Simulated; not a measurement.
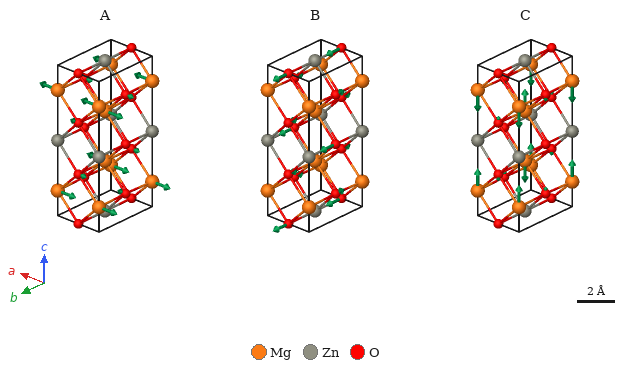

Modes of crystalline Mg$_{2}$ZnO$_{3}$ (a generated structure), space group Immm (No. 71), at the zone centre. The green arrows give the relative displacements of the atoms. Style: ball-and-stick. Shown: the conventional cell (2 times the calculation's cell), from a free direction. Lengths and directions refer to the drawn axes.

Theory: DFT PBE, scalar-relativistic, plane waves, PAW.

Frequencies are those without the non-analytic (LO–TO) term.

Which are infrared-active and which Raman-active?

A is B₂g, Raman-active by symmetry (265 cm⁻¹). B is B₂u, infrared-active by symmetry (446 cm⁻¹). C is A_g, Raman-active by symmetry (387 cm⁻¹). The crystal has a centre of inversion, so no mode is both.

The PBE phonon run behind this took 33 min of wall time on one thread of Intel Xeon 6975P-C (Granite Rapids), with a peak memory of 2.3 GiB. The host was shared, and the program was a development build.
